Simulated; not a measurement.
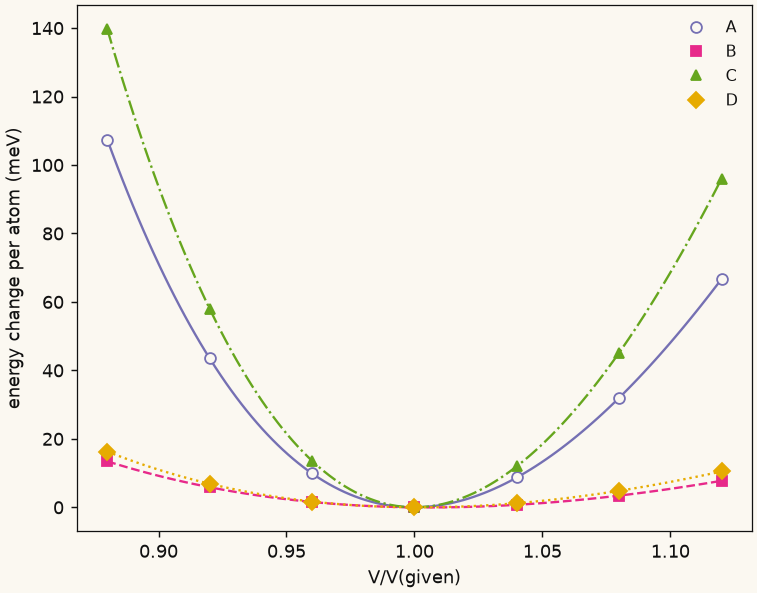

Plotted: energy change per atom against V/V(given), with one curve for each element, for C, Cs, Cu and Na (all in space group P6_3/mmc (No. 194)). The labels are replaced by letters.

Method: plane-wave DFT, scalar-relativistic PAW made under PBE with cores redone for the functional, no dispersion; the given relaxed cell is scaled uniformly, energy at zero smearing counts from the unscaled cell, pressure at the given Fermi-Dirac smearing is positive in compression. Level: r2SCAN, no spin polarisation.

- wave cutoff: 500 eV

Question: Which letter stands for which compound?

Answer: A: Cu; B: Cs; C: C; D: Na.

Keep in mind: bonds stretch with the cell, so the curve is stiffer than the relaxed crystal (C).

Cost: 28 timed runs behind this (r2SCAN equation of state; inputs of 4 atoms) took 3.2 to 75 s of wall time each (median 26 s), on one thread of Intel Xeon Platinum 8259CL (Skylake/Cascade Lake). The hosts were shared, and the program was a development build.
